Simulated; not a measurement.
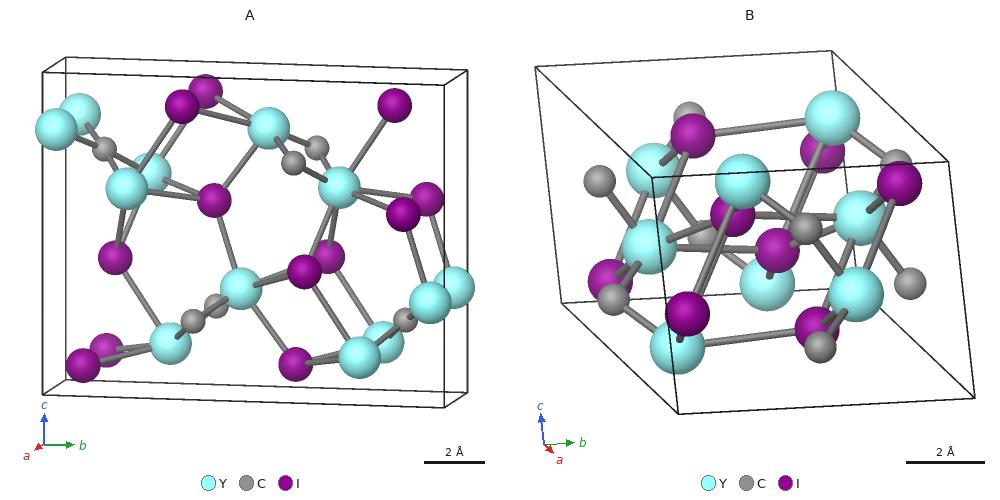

Two structures of Y2C I2, each relaxed to rest (conventional cells in solid outline, small ones repeated, not to one scale). Method: DFT, PBEsol, plane waves, PAW, without spin polarisation.

Characterise the two forms.

Answer. A: 20 atoms a cell on a base-centred orthorhombic lattice, Cmc2_1. B: 20 atoms a cell on a base-centred monoclinic lattice, C2/c.

Which of the two does the method prefer?

Answer. B is lower, by 157 meV/atom at this level of theory (energies at zero smearing). Volumes: A 27.1, B 28.3 Å³/atom.

One or both may be structure types tried for this composition rather than known phases.

Cost: of two timed runs behind this (PBEsol relaxation), the shorter took 2.2 min of wall time and the longer 7 min, on one NVIDIA H100 GPU, with 2 threads of AMD EPYC 7R13 (Zen 3). Shared hosts; development build.
